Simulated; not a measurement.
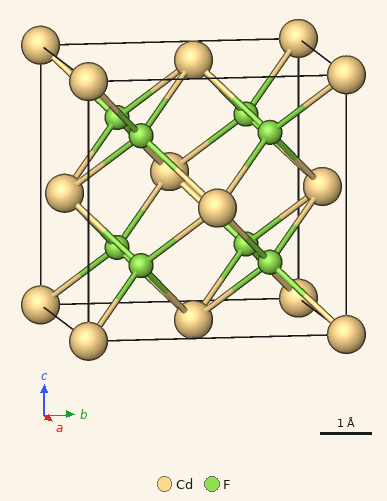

Lattice vibrations of a crystal of CdF2 (a generated structure) at a fixed volume, space group Fm-3m (No. 225), at the zone centre. Style: ball-and-stick. Shown: the conventional cell (4 times the calculation's cell), slightly off an axis. Lengths and directions refer to the drawn axes.

Method: DFT LDA, scalar-relativistic, plane waves, PAW.

Input
```yaml
crystal:
  lattice:
    - [0.0, 2.6146, 2.6146]
    - [2.6146, 0.0, 2.6146]
    - [2.6146, 2.6146, 0.0]
  atoms:
    - { symbol: Cd, position: [0.0, 0.0, 0.0] }
    - { symbol: F, position: [0.25, 0.25, 0.25] }
    - { symbol: F, position: [0.75, 0.75, 0.75] }
basis:
  ecutwfc: 420
kpoints:
  mp_grid: { grid: [8, 8, 8] }
hamiltonian:
  xc: lda
scf:
  occupations: { method: fixed }
output:
  eigenvalues: true
phonons:
  method: dfpt
  dielectric: true
  rigid_motions: translations
  raman: true
  eigenvectors: true
```

Launched with:
```bash
dft run input.yaml --threads 1 --pin off --max-ram 2560MiB --backend cpu --events-out ev --progress --plain --runs-dir out
```

Frequencies are those without the non-analytic (LO–TO) term.

> Which optical modes does it have, at what frequencies, and is it stable there?

The calculation's cell holds 3 atoms, so there are 6 optical modes, in 2 levels. The optical modes span T₁u + T₂g. No level is unstable.

```csv
level,symmetry,frequency (cm⁻¹),activity
1,T₁u,264,infrared-active
2,T₂g,342,Raman-active
```

The modes drawn as arrows (one member of each degenerate set):

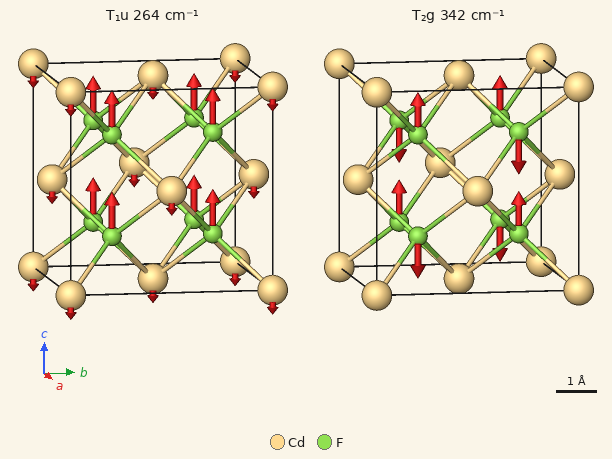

Run time: the LDA phonon run behind this took 9.9 min of wall time on one thread of Intel Xeon at 2.5 GHz (Skylake/Cascade Lake), with a peak memory of 1.1 GiB. The host was shared with other jobs. The program was a development build.
